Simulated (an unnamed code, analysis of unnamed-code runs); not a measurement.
# A defect in a sheet: Sb_P in monolayer P, part 2 of 3

Question: what does Sb_P cost in monolayer P, which spin state does it take, and where do its states lie against the vacuum level? Model: a cell of 48 host atoms with 1 P taken out and 1 Sb put in, with vacuum above and below.

unnamed code; plane-wave PAW DFT, PBEsol and HSE06; supercells relaxed in a periodic cell with vacuum, the primitive cell and the final single points with the Coulomb interaction cut along the normal.

So far. Step 4 (Band edges against the vacuum level): The band edges were searched for over the zone, on the density of this mesh. The valence top lies 4.93 eV and the conduction bottom 4.25 eV below the vacuum level: a gap of 0.68 eV.

## (5) Relaxing the neutral defect

Level of this step: plane-wave PAW DFT, PBEsol, fully periodic cell with vacuum; relaxation of a defect in a monolayer at fixed charge, a uniform background where charged (unnamed code).

Atoms start from random displacements, so no symmetry is imposed. The relaxation runs in a plain periodic cell, 16 Å high against 31 Å with the cut-off, with 14 Å between the perfect sheet and its image; that is cheaper, but a defect with a dipole feels the field of its images there.

q0.relax/input.yaml

```yaml
crystal:
  lattice:
    - [13.1404119, 0.0, 0.0]
    - [0.0, 13.27968716, 0.0]
    - [0.0, 0.0, 16.0]
  atoms:
    - { symbol: P, position: [0.0, -0.00053053, 0.56614179] }
    - { symbol: P, position: [0.0, 0.0543172, 0.43385821] }
    - { symbol: P, position: [0.125, 0.22098386, 0.56614179] }
    - { symbol: P, position: [0.125, 0.16613614, 0.43385821] }
    - { symbol: P, position: [0.0, 0.3328028, 0.56614179] }
    - { symbol: P, position: [0.0, 0.38765053, 0.43385821] }
    - { symbol: P, position: [0.125, 0.5543172, 0.56614179] }
    - { symbol: P, position: [0.125, 0.49946947, 0.43385821] }
    - { symbol: P, position: [0.0, 0.66613614, 0.56614179] }
    - { symbol: P, position: [0.0, 0.72098386, 0.43385821] }
    - { symbol: P, position: [0.125, 0.88765053, 0.56614179] }
    - { symbol: P, position: [0.125, 0.8328028, 0.43385821] }
    - { symbol: P, position: [0.25, -0.00053053, 0.56614179] }
    - { symbol: P, position: [0.25, 0.0543172, 0.43385821] }
    - { symbol: P, position: [0.375, 0.22098386, 0.56614179] }
    - { symbol: P, position: [0.375, 0.16613614, 0.43385821] }
    - { symbol: P, position: [0.25, 0.3328028, 0.56614179] }
    - { symbol: P, position: [0.25, 0.38765053, 0.43385821] }
    - { symbol: P, position: [0.375, 0.5543172, 0.56614179] }
    - { symbol: P, position: [0.375, 0.49946947, 0.43385821] }
    - { symbol: P, position: [0.25, 0.66613614, 0.56614179] }
    - { symbol: P, position: [0.25, 0.72098386, 0.43385821] }
    - { symbol: P, position: [0.375, 0.88765053, 0.56614179] }
    - { symbol: P, position: [0.375, 0.8328028, 0.43385821] }
    - { symbol: P, position: [0.5, -0.00053053, 0.56614179] }
    - { symbol: P, position: [0.5, 0.0543172, 0.43385821] }
    - { symbol: P, position: [0.625, 0.22098386, 0.56614179] }
    - { symbol: P, position: [0.625, 0.16613614, 0.43385821] }
    - { symbol: P, position: [0.5, 0.3328028, 0.56614179] }
    - { symbol: Sb, position: [0.5, 0.38765053, 0.43385821] }
    - { symbol: P, position: [0.625, 0.5543172, 0.56614179] }
    - { symbol: P, position: [0.625, 0.49946947, 0.43385821] }
    - { symbol: P, position: [0.5, 0.66613614, 0.56614179] }
    - { symbol: P, position: [0.5, 0.72098386, 0.43385821] }
    - { symbol: P, position: [0.625, 0.88765053, 0.56614179] }
    - { symbol: P, position: [0.625, 0.8328028, 0.43385821] }
    - { symbol: P, position: [0.75, -0.00053053, 0.56614179] }
    - { symbol: P, position: [0.75, 0.0543172, 0.43385821] }
    - { symbol: P, position: [0.875, 0.22098386, 0.56614179] }
    - { symbol: P, position: [0.875, 0.16613614, 0.43385821] }
    - { symbol: P, position: [0.75, 0.3328028, 0.56614179] }
    - { symbol: P, position: [0.75, 0.38765053, 0.43385821] }
    - { symbol: P, position: [0.875, 0.5543172, 0.56614179] }
    - { symbol: P, position: [0.875, 0.49946947, 0.43385821] }
    - { symbol: P, position: [0.75, 0.66613614, 0.56614179] }
    - { symbol: P, position: [0.75, 0.72098386, 0.43385821] }
    - { symbol: P, position: [0.875, 0.88765053, 0.56614179] }
    - { symbol: P, position: [0.875, 0.8328028, 0.43385821] }
basis:
  ecutwfc: 420
  xc_grid: 2
hamiltonian:
  xc: pbesol
kpoints:
  mp_grid: { grid: [2, 2, 1] }
scf:
  occupations: { method: fixed }
  max_iter: 100
output:
  forces: true
relax:
  f_tol: 0.02
  max_steps: 80
  random_displacement: { amplitude: 0.03, seed: 6405 }
```

Command:

```
> dft run input.yaml --threads 4 --pin off --max-ram 9420MiB --backend cpu --events-out ev --progress --plain --runs-dir out
```

Numbers of over 12 decimals in the logs are rounded to 6 here.

What it wrote:

```text
[...]
Crystal: 48 atoms, lattice volume = 2792.009 Å³
Basis set: ecut = 420 eV, 54527 PW (Γ), exchange–correlation on 180×180×216 points (8 copies of the dense FFT grid, shifted against one another)
Bands: 173, of which v1, the nominal top of the filled ones, is band 125 counted from 1 (124 counted from 0)
Symmetry: 1 space group operations
k-points: 4
[...]
SCF iter   1: F=—  HF=-41184.476526 eV  |F-HF|=—  |Δ(HF+E_count)|=         —  Δρ=2.08e-3  dr2=1.47e-1  ethr=1.77e-3  ⟨swp⟩=6.0  Hψ=2870  notcnv=0  defer=173
[...]
SCF iter   3: F=—  HF=-41184.460775 eV  |F-HF|=—  |Δ(HF+E_count)|=   1.58e-3  Δρ=3.32e-4  dr2=1.70e-2  ethr=1.04e-5  ⟨swp⟩=4.0  Hψ=1050  notcnv=0  defer=128
automatic band count: iteration 3 solves 159 bands in place of 173: the levels show a gap, and the empty bands left out lie too high to hold charge; the band table lists the bands solved (type scf.n_extra_bands for more)
SCF iter   4: F=—  HF=-41184.458988 eV  |F-HF|=—  |Δ(HF+E_count)|=   1.79e-3  Δρ=1.34e-4  dr2=1.74e-3  ethr=6.80e-6  ⟨swp⟩=3.8  Hψ=840  notcnv=0  defer=128
[...]
SCF iter   7: F=-41184.459377 eV  HF=-41184.459378 eV  |F-HF|=1.49e-6  |Δ(HF+E_count)|=   1.56e-5  Δρ=6.86e-6  dr2=4.47e-6  ethr=4.00e-9  ⟨swp⟩=5.2  Hψ=2380  notcnv=0
SCF 1 converged in 7 iterations: F = -41184.459377 eV  dr2 = 4.47e-6
[...]
relax step   1: F+E_penalty+E_count = -41184.45937667 eV  Δ(F+E_penalty+E_count) = +0.000e0 eV  max|allowed force component| = 4.937e0 eV/Å  Δτ_max = 0.0000 Å  (7 SCF iters, dr2 threshold 1.00e-5 eV, accepted)
[...]
relax step   2: F+E_penalty+E_count = -41186.40796461 eV  Δ(F+E_penalty+E_count) = -1.949e0 eV  max|allowed force component| = 1.116e0 eV/Å  Δτ_max = 0.1915 Å  (6 SCF iters, dr2 threshold 1.00e-4 eV, accepted)
relax step   3: F+E_penalty+E_count = -41186.64707505 eV  Δ(F+E_penalty+E_count) = -2.391e-1 eV  max|allowed force component| = 1.735e-1 eV/Å  Δτ_max = 0.1951 Å  (6 SCF iters, dr2 threshold 7.78e-5 eV, accepted)
relax step   4: F+E_penalty+E_count = -41186.67613263 eV  Δ(F+E_penalty+E_count) = -2.906e-2 eV  max|allowed force component| = 1.423e-1 eV/Å  Δτ_max = 0.0835 Å  (7 SCF iters, dr2 threshold 1.88e-6 eV, accepted)
relax step   5: F+E_penalty+E_count = -41186.62404334 eV  Δ(F+E_penalty+E_count) = +5.209e-2 eV  max|allowed force component| = 1.509e-1 eV/Å  Δτ_max = 0.2000 Å  (9 SCF iters, dr2 threshold 1.27e-6 eV, rejected (line search))
relax step   6: F+E_penalty+E_count = -41186.67795009 eV  Δ(F+E_penalty+E_count) = -1.817e-3 eV  max|allowed force component| = 1.213e-1 eV/Å  Δτ_max = 0.0953 Å  (10 SCF iters, accepted)
relax step   7: F+E_penalty+E_count = -41186.69552837 eV  Δ(F+E_penalty+E_count) = -1.758e-2 eV  max|allowed force component| = 2.285e-2 eV/Å  Δτ_max = 0.0328 Å  (6 SCF iters, dr2 threshold 9.90e-6 eV, accepted)
[...]
relax step   8: F+E_penalty+E_count = -41186.69608392 eV  Δ(F+E_penalty+E_count) = -5.555e-4 eV  max|allowed force component| = 1.028e-2 eV/Å  Δτ_max = 0.0082 Å  (6 SCF iters, accepted)
SCF converged after 6 iterations
Free energy (F): -41186.696084 eV
[...]
Internal energy: -41186.696084 eV  (E = F + TS)
E sigma→0 (E₀):  -41186.696084 eV
Fermi energy:    -0.909532 eV
[...]
--- Forces (eV/Å), atoms counted from 1 ---
  atom   1  P     -0.00097702     0.00014689    -0.00247793
  atom   2  P      0.00075934    -0.00313147    -0.00064554
  [... 12 atoms left out ...]
  atom  15  P     -0.00336158    -0.00160945    -0.00372771
  atom  16  P      0.00217254     0.00711260     0.00040410
  [... 1 atom left out ...]
  atom  18  P     -0.00160458     0.01027926    -0.00054712
  [... 1 atom left out ...]
  atom  20  P     -0.00916837    -0.00475725     0.00518604
  [... 6 atoms left out ...]
  atom  27  P      0.00388482    -0.00140550     0.00059790
  atom  28  P     -0.00064319     0.00328103     0.00038307
  atom  29  P      0.00039668     0.00511810    -0.00244745
  atom  30  Sb    -0.00600476    -0.00894743     0.00171511
  [... 1 atom left out ...]
  atom  32  P      0.00179052     0.00151369     0.00308801
  [... 9 atoms left out ...]
  atom  42  P      0.00146443    -0.00364758    -0.00478678
  [... 6 atoms left out ...]
  max |Σ_I F_I| component: 7.41e-5 eV/Å
--- Relaxed structure (8 steps of the walk, 7 accepted, 0 SCFs on fresh bases) ---
  F+E_penalty+E_count = -41186.69608392 eV   max|allowed force component| = 1.028e-2 eV/Å
  atoms:
    - { symbol: P, position: [-2.0413713365578976e-5, 0.000488, 0.569961] }
    - { symbol: P, position: [-2.6670525425521553e-5, 0.053302, 0.437143] }
    [... 12 atoms left out ...]
    - { symbol: P, position: [0.373692, 0.221143, 0.569798] }
    - { symbol: P, position: [0.373450, 0.163469, 0.439157] }
    [... 1 atom left out ...]
    - { symbol: P, position: [0.246189, 0.390172, 0.431716] }
    [... 1 atom left out ...]
    - { symbol: P, position: [0.363136, 0.508628, 0.425087] }
    [... 6 atoms left out ...]
    - { symbol: P, position: [0.626257, 0.221135, 0.569748] }
    - { symbol: P, position: [0.626470, 0.163536, 0.439110] }
    - { symbol: P, position: [0.499976, 0.330301, 0.559987] }
    - { symbol: Sb, position: [0.500063, 0.377096, 0.403711] }
    [... 1 atom left out ...]
    - { symbol: P, position: [0.636902, 0.508647, 0.425133] }
    [... 9 atoms left out ...]
    - { symbol: P, position: [0.753793, 0.390253, 0.431779] }
    [... 6 atoms left out ...]
```

Run time: 3.1 min. Hardware: 4 threads of Arm Neoverse V2, shared host; peak memory 5.4 GiB.

In the next tables energies count from the displaced start, and moves from the positions in the input.

The steps of the relaxation:

```csv
step,energy less that of the first step (eV),largest force component (eV/Å)
1,0.0000,4.9370
2,-1.9486,1.1155
3,-2.1877,0.1735
4,-2.2168,0.1423
5,-2.1647,0.1509
6,-2.2186,0.1213
7,-2.2362,0.0229
8,-2.2367,0.0103
```

Relaxation step 5 was tried and not accepted.

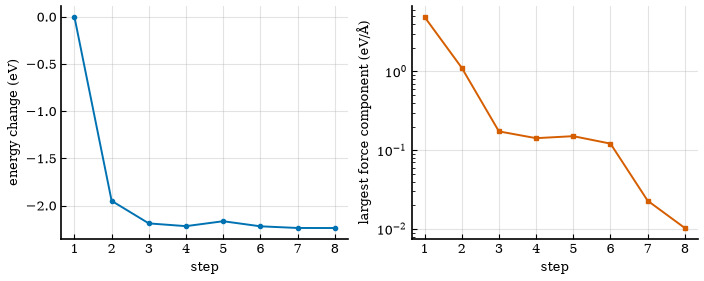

Energy and largest force along the relaxation.

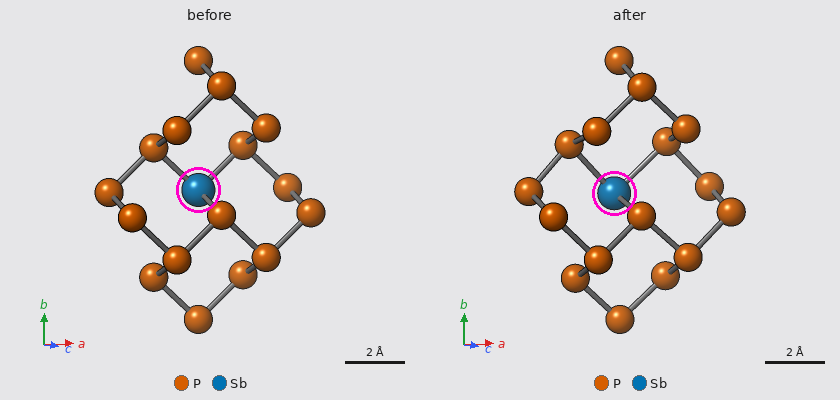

Before and after: the atoms that start within 5 Å of the centre. Sb30, which moves most, is ringed if it is among them.

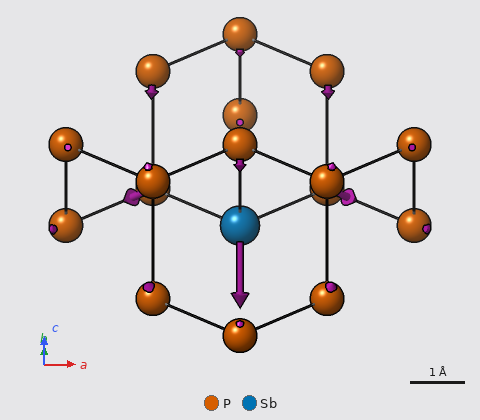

Displacements in the relaxation from the typed sites near the centre, exaggerated, the mean shift taken out; the longest in the cell stands for 0.50 Å.

The atoms that moved most (Å, from the sites as typed, ahead of the random displacement, the mean shift of all atoms taken out):

```csv
atom,dx,dy,dz,length
Sb30,0.001,-0.142,-0.481,0.502
P32,0.157,0.120,-0.139,0.241
P20,-0.156,0.120,-0.139,0.241
P19,-0.006,-0.026,-0.111,0.114
P31,0.006,-0.026,-0.110,0.113
P29,0.000,-0.035,-0.097,0.104
P16,-0.020,-0.037,0.086,0.096
P28,0.020,-0.036,0.085,0.095
```

Neighbours of the ideal centre at the end:

```csv
atom,distance (Å)
Sb30,0.494
P29,2.161
P20,2.420
P32,2.420
P42,3.335
P18,3.336
P28,3.404
P31,3.404
P19,3.405
P16,3.405
```

With the common shift of the atoms taken out, the largest displacement is 0.50 Å, and the sheet with its defect is 0.54 Å thicker than the perfect one.

## (6) Energies and states on the vacuum scale

Single points with the cut-off give energies without the images along the normal, and levels against the vacuum; the images in the plane remain.

The cell differs from the one that the last finished run ended in (c 16.000 → 31.000 Å).

q0.point.pbesol/input.yaml

```yaml
crystal:
  lattice:
    - [13.1404119, 0.0, 0.0]
    - [0.0, 13.27968716, 0.0]
    - [0.0, 0.0, 31.0]
  atoms:
    - { symbol: P, position: [-2.041e-05, 0.00048802, 0.53610872] }
    - { symbol: P, position: [-2.667e-05, 0.05330191, 0.46755788] }
[... 15 atom lines left out ...]
    - { symbol: P, position: [0.24618866, 0.39017153, 0.46475648] }
[... 1 atom line left out ...]
    - { symbol: P, position: [0.36313643, 0.50862826, 0.46133541] }
[... 8 atom lines left out ...]
    - { symbol: P, position: [0.49997639, 0.33030056, 0.53096122] }
    - { symbol: Sb, position: [0.50006287, 0.37709601, 0.45030266] }
[... 1 atom line left out ...]
    - { symbol: P, position: [0.63690222, 0.50864688, 0.46135872] }
[... 9 atom lines left out ...]
    - { symbol: P, position: [0.7537927, 0.39025344, 0.46478891] }
[... 5 atom lines left out ...]
    - { symbol: P, position: [0.87581218, 0.83532939, 0.46747191] }
  periodic: [true, true, false]
basis:
  ecutwfc: 420
  xc_grid: 2
hamiltonian:
  xc: pbesol
kpoints:
  mp_grid: { grid: [2, 2, 1] }
scf:
  occupations: { method: fixed }
  max_iter: 100
output:
  forces: true
  eigenvalues: true
  eigenstates: { localisation: true }
  populations: true
  band_densities: [{ bands: [v1, v1] }, { bands: [c1, c1] }]
  write_density: true
  write_potential: true
  volumetric_format: npy
checkpoint:
  write: "../q0.point.pbesol.run"
  compress: false
  write_wavefunctions: false
  write_every: 100000
```

What it wrote:

```text
[...]
Crystal: 48 atoms, lattice volume = 5409.517 Å³
Basis set: ecut = 420 eV, 105713 PW (Γ), exchange–correlation on 180×180×432 points (8 copies of the dense FFT grid, shifted against one another)
Bands: 173, of which v1, the nominal top of the filled ones, is band 125 counted from 1 (124 counted from 0)
Symmetry: 1 space group operations
[...]
k-points: 4
[...]
SCF iter   1: F=—  HF=-41186.709342 eV  |F-HF|=—  |Δ(HF+E_count)|=         —  Δρ=1.50e-3  dr2=1.54e-1  ethr=1.77e-3  ⟨swp⟩=7.0  Hψ=3621  notcnv=0  defer=172
[...]
SCF iter  11: F=-41186.695594 eV  HF=-41186.695593 eV  |F-HF|=5.70e-8  |Δ(HF+E_count)|=   1.50e-7  Δρ=5.02e-7  dr2=1.53e-8  ethr=4.00e-11  ⟨swp⟩=38.2  Hψ=10634  notcnv=0
SCF 1 converged in 11 iterations: F = -41186.695594 eV  dr2 = 1.53e-8
[...]
WARN: The output density's exchange-correlation potential varies sharply where the density is thin. Do not read a vacuum level from v_tot or v_xc, or from such a field of the output density. [...]
SCF converged after 11 iterations
Free energy (F): -41186.695594 eV
[...]
Internal energy: -41186.695594 eV  (E = F + TS)
E sigma→0 (E₀):  -41186.695594 eV
Fermi energy:    -4.898233 eV
[...]
--- Forces (eV/Å), atoms counted from 1 ---
  atom   1  P     -0.00097006     0.00022170    -0.00245992
  atom   2  P      0.00076801    -0.00300815    -0.00068691
  [... 13 atoms left out ...]
  atom  16  P      0.00220844     0.00713409     0.00038063
  [... 1 atom left out ...]
  atom  18  P     -0.00160974     0.01036787    -0.00070919
  atom  19  P      0.00458488    -0.00338290    -0.00070953
  atom  20  P     -0.00917345    -0.00498790     0.00496161
  [... 7 atoms left out ...]
  atom  28  P     -0.00069243     0.00332785     0.00034663
  atom  29  P      0.00039446     0.00508722    -0.00287142
  atom  30  Sb    -0.00600013    -0.00866477     0.00265857
  atom  31  P     -0.00510538    -0.00105623     0.00212890
  atom  32  P      0.00180507     0.00129178     0.00284970
  [... 9 atoms left out ...]
  atom  42  P      0.00148634    -0.00354132    -0.00496755
  [... 6 atoms left out ...]
  max |Σ_I F_I| component: 1.34e-5 eV/Å
--- Band table (eV) ---
[...]
[... further k-points left out ...]
  ° read free of the cell's end (the report's vacuum.weakly_bound_levels)
--- Löwdin populations: 48 sites ---
  site symbol       q [e]
     0      P      4.9133
     1      P      4.9096
  [... 13 atoms left out ...]
    15      P      4.9204
  [... 1 atom left out ...]
    17      P      4.9216
    18      P      4.9021
    19      P      5.0215
  [... 7 atoms left out ...]
    27      P      4.9202
    28      P      5.0142
    29     Sb     14.6134
    30      P      4.9021
    31      P      5.0211
  [... 9 atoms left out ...]
    41      P      4.9215
  [... 6 atoms left out ...]
  spilling = 0.017254 (of n_electrons = 250.000000)
--- Band densities, each state counted as filled ---
  window                                       electrons  max residual (eV)  cut levels
  bands: [v1, v1]                               2.000000             2.6e-9           0
  bands: [c1, c1]                               2.000000             2.2e-4           0
```

Wall time 2.4 min (4 threads); peak memory 7.3 GiB.

With the cut-off the largest force on the relaxed structure is 0.012 eV/Å, so the structure stays at rest.

States next to the filling edge at the first k-point, on the run's own zero (eigenstates.tsv). The participation number counts the atoms that a state is spread over, of 48; bands count from 0.

```csv
spin,band,energy (eV),occupation,participation,largest share on,share
both,119,-6.143,2.00,17.9,P20,0.12
both,120,-5.375,2.00,34.8,Sb30,0.05
both,121,-5.354,2.00,34.4,P22,0.04
both,122,-5.126,2.00,34.3,P20,0.04
both,123,-5.082,2.00,34.6,P9,0.05
both,124,-4.898,2.00,45.8,P2,0.03
both,125,-4.245,0.00,47.3,Sb30,0.03
both,126,-3.783,0.00,32.9,Sb30,0.09
both,127,-3.745,0.00,43.6,P8,0.03
both,128,-3.686,0.00,43.5,P28,0.03
both,129,-3.677,0.00,35.9,P10,0.05
```

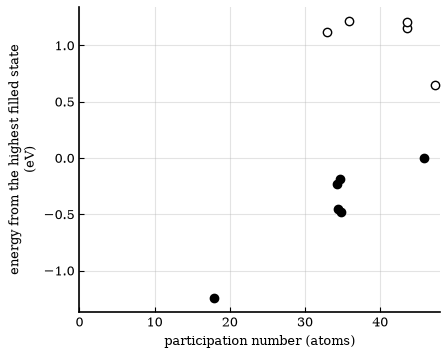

States next to the filling edge at the first k-point: energy against spread. Filled marks are occupied, open marks empty.

Under PBEsol at the first k-point of a 2×2×1 Γ-centred mesh, the highest filled state is spread over 46 of 48 atoms, and the lowest empty one, 0.65 eV above it, is spread over 47 of 48 atoms.

Löwdin populations of the atoms near the centre, and their excess over far atoms of the same element, which can also hold differences between inequivalent host sites (the log counts sites from 0):

```csv
atom,distance from the centre (Å),electrons,excess
Sb30,0.49,14.613,-
P29,2.16,5.014,0.105
P20,2.42,5.021,0.112
P32,2.42,5.021,0.112
P42,3.34,4.921,0.012
P18,3.34,4.922,0.013
P28,3.40,4.920,0.011
P31,3.40,4.902,-0.007
```

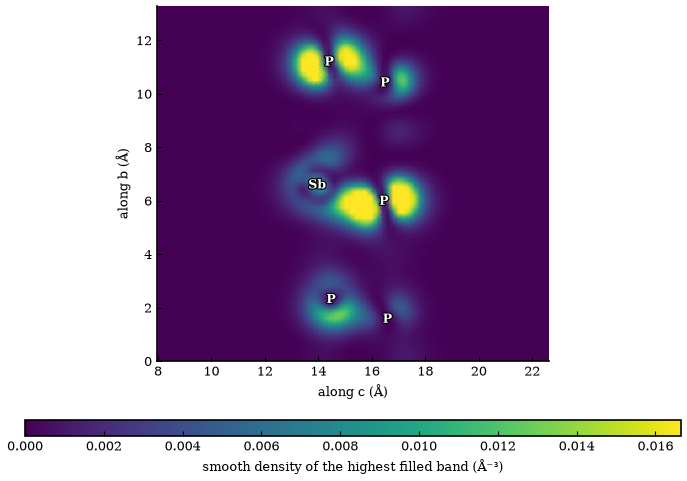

Smooth density of the highest filled band in the cb plane at fractional x = 0.500, through the centre, with atoms of P and Sb within 0.45 Å of it. The far vacuum is left out of the map.

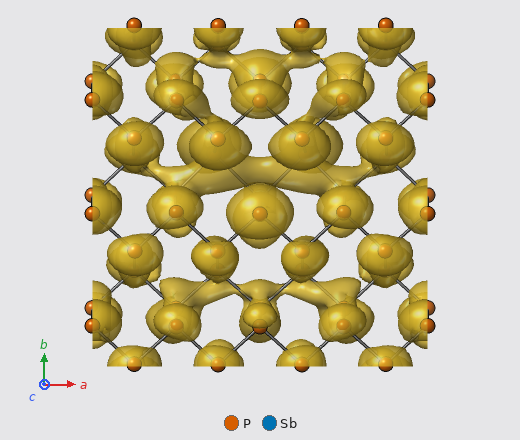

Surface of smooth density of the highest filled band = 0.0025 Å⁻³, which holds about 70 % of the integral of its size.

(Continued in part 3 of 3.)

[Logs are printed without paths, hosts, clocks, repeated set-up lines and the standing remarks that a program may print on its own settings, such as how far it seeks lower states.]

[Hosts, paths, dates, database ids (printed as entryN), source tags and the programs' standing remarks are cut or masked in the printed files.]

[Maps of the electrostatic potential energy from the unnamed code leave out the sawtooth potential of an applied field or a dipole correction, so their vacuum need not be flat.]
